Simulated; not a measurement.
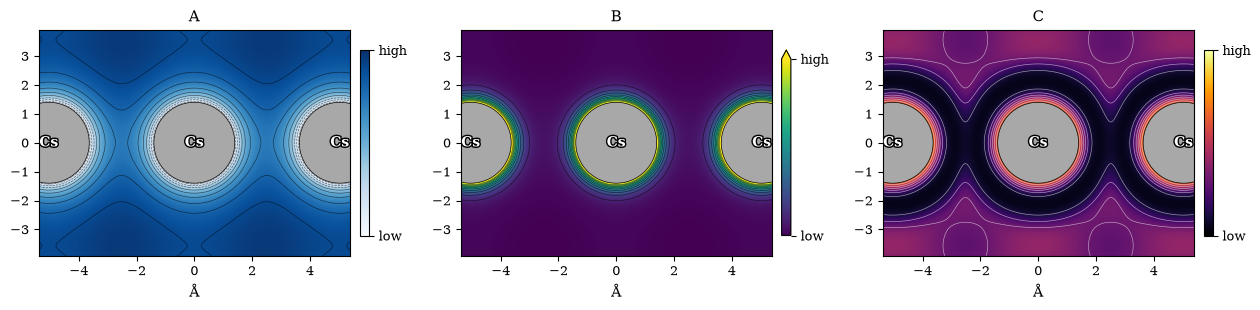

Cs: 3 fields on the (110) plane of the conventional cell, with unlabelled colour scales. Grey discs cover the atomic cores.

Space group Pm-3m (the run itself found P4/mmm); a structure generated by program, which may or may not match a known phase; computed without spin polarisation.

The calculation used DFT PBEsol, scalar-relativistic, plane waves, PAW.

**Which field does each panel show? The fields are: electron localisation function, electrostatic potential energy of an electron and valence pseudo-density.**

Panel A: electrostatic potential energy of an electron (low next to the atoms, rising into the space between them). Panel B: valence pseudo-density. Panel C: electron localisation function. From the grid: Cs–Cs (5.04 Å): ρ at the midpoint is about 0.01 e/Å³; the ELF is about 0.05 at the midpoint: no localised pair shows between them.

Run time: the PBEsol single point behind this took 45 s of wall time on one thread of Intel Xeon at 2.7 GHz, with a peak memory of 0.6 GiB. The host was shared with other jobs. The program was a development build.
